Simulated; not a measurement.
System: In, space group P6_3/mmc (No. 194).

The given structure:
```xyz
2
Lattice="3.4573 0.0000 0.0000 -1.7287 2.9941 0.0000 0.0000 0.0000 5.6111" Properties=species:S:1:pos:R:3 pbc="T T T"
In    0.0000    1.9961    1.4028
In    1.7287    0.9980    4.2084
```

Computed with an electronic-structure code: plane-wave DFT, scalar-relativistic PAW made under PBE with cores redone for the functional, no dispersion; the given relaxed cell is scaled uniformly, energy at zero smearing counts from the unscaled cell, pressure at the given Fermi-Dirac smearing is positive in compression. Level: RPBE, no spin polarisation.

wave cutoff 420 eV; smearing width 0.1 eV; k mesh 12×12×7.

V(given) is 29.04 Å³/atom.

Predict the energy change per atom and pressure against V/V(given). The V/V(given) takes the values 0.88, 0.92, 0.96, 1.00, 1.04, 1.08, 1.12.

A third-order Birch–Murnaghan fit gives V0 = 28.98 Å³/atom, B0 = 29 GPa and B′ = 5.2. The energy change per atom is 47.21 meV at V/V(given) 0.88 and 31.03 meV at 1.12; the lowest computed point is at V/V(given) 1.00 (0.00 meV), and no other minimum shows. The pressure falls from 5.11 GPa at V/V(given) 0.88 to −2.44 GPa at 1.12, and changes sign near 1.00.

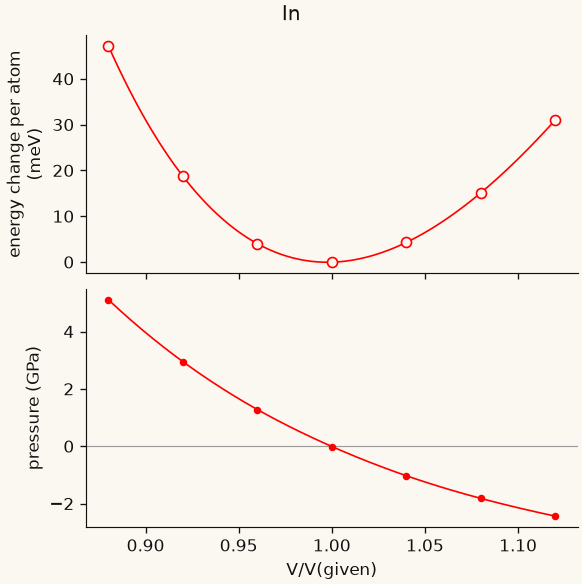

Run times: 7 timed runs behind this (RPBE equation of state; inputs of 2 atoms) needed 1.7 to 2.4 s of wall time each (median 1.9 s), on 2 threads (processor not recorded). The program was a development build.
